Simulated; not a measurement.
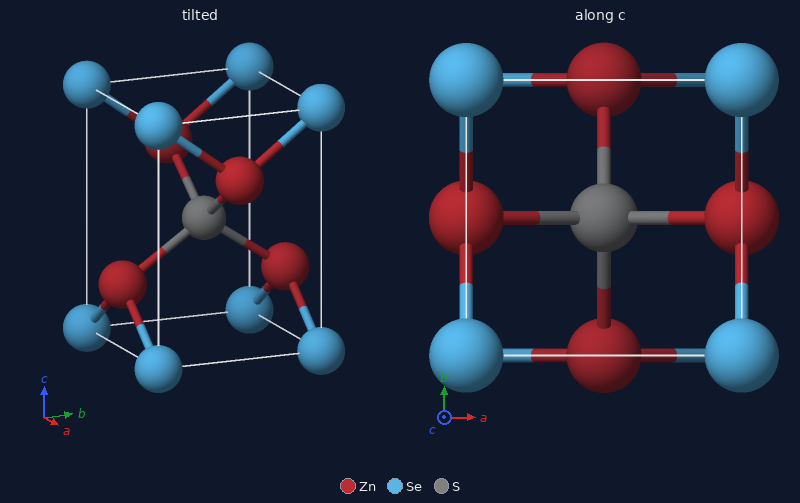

We look at a ball-and-stick model of the crystal slightly off an axis and along the c axis. The parallelepiped is the conventional unit cell. Cell: a = 3.95 Å, b = 3.95 Å, c = 5.59 Å, α = 90.00°, β = 90.00°, γ = 90.00°.

The structure comes from a structure type filled with these elements by a generator (whether the compound takes this form wasn't checked). Earlier steps of the study, as a rule a relaxation of our own, may have changed the cell and positions, so they can lie some per cent off the listed ones. It went into a calculation with the program.

**Notes on the structure:**

The stoichiometry is Zn₂SeS. It is primitive tetragonal, space group P-4m2 (No. 115). The cell has 4 atoms, namely 2 Zn, 1 Se, 1 S. The coordination shell of Zn holds two Se and two S in a tetrahedral arrangement (about 2.5 Å to Se, 2.4 Å to S). Se is linked to four Zn in a tetrahedral arrangement at about 2.5 Å. Each S has four Zn in a tetrahedral arrangement at about 2.4 Å. The bonds build a three-dimensional framework.

Calculation details: DFT PBE, scalar-relativistic, plane waves, PAW; a cutoff energy of 420 eV, an 8×8×6 grid in reciprocal space, Gaussian smearing of 0.02 eV, no spin polarisation.

**Classify it as metallic or gapped, with the value.**

A semiconductor at this level, with a gap of 1.48 eV, direct.

**What charge does Bader's analysis assign to each element?**

Zn +0.82 e; Se -0.75 e; S -0.88 e.

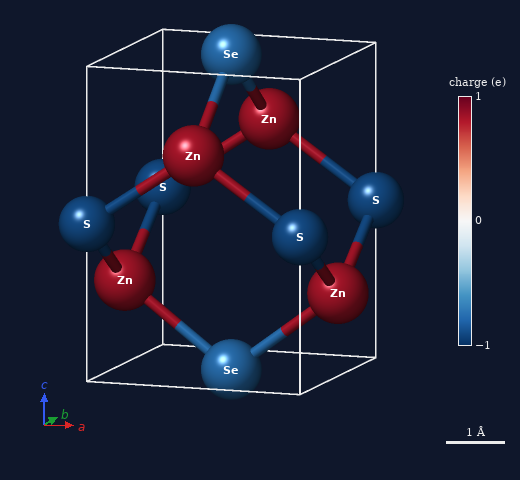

The atoms coloured by those charges. The run's cell of 4 atoms is drawn, so axes and origin can differ from the first picture.

**Is this an equilibrium geometry for the method given?**

Yes. All forces vanish to within 0.01 eV/Å. The pressure is 0.0 GPa, close to zero.

Cost: the PBE single point behind this (4 atoms in its input) took 80 s on one thread of Intel Xeon Platinum 8488C (Sapphire Rapids), with a peak memory of 0.56 GiB. The command was `dft run input.yaml --threads 1 --pin off --max-ram 2560MiB --backend cpu --events-out ev --progress --plain --runs-dir out`. The host was shared with other jobs. The program was a development build.
